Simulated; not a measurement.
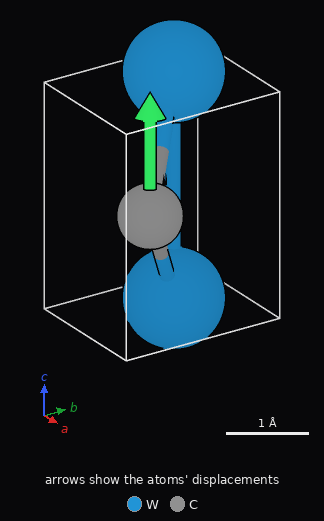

The lowest optical mode of solid WC (a generated structure), space group P-6m2 (No. 187), at the zone centre. The green arrows are the displacements of the atoms (eigenvector over the root of the mass), of arbitrary overall length and sign. Style: ball-and-stick. Shown: the cell of the calculation, slightly off an axis.

Level of theory: DFT PBE, scalar-relativistic, plane waves, PAW. Settings: plane-wave cutoff 420 eV; k-point mesh 24 × 24 × 20; occupations fermi dirac; smearing width 0.15 eV; no spin polarisation.

The frequencies depend somewhat on the k-mesh and the smearing.

> Is the structure stable against all modes at this point?

Yes: this softest mode has a real frequency, and so have all others here. That speaks for this wave vector alone: the rest of the zone isn't judged here. This is the A₂″ mode at 70.1 meV, the lowest optical level, infrared-active by symmetry. The C sublattice moves against the W sublattice, along c; the kinetic energy is shared as C 94 %, W 6 %. In this calculation the crystal has no gap, so free carriers would screen its infrared response.

Run time: the PBE phonon run behind this took 2.1 min of wall time on one thread of Intel Xeon Platinum 8488C (Sapphire Rapids), with a peak memory of 1.6 GiB. Command: `dft run input.yaml --threads 1 --pin off --max-ram 2560MiB --backend cpu --events-out ev --progress --plain --runs-dir out`. The host was shared, so the time is rough. The program was a development build.
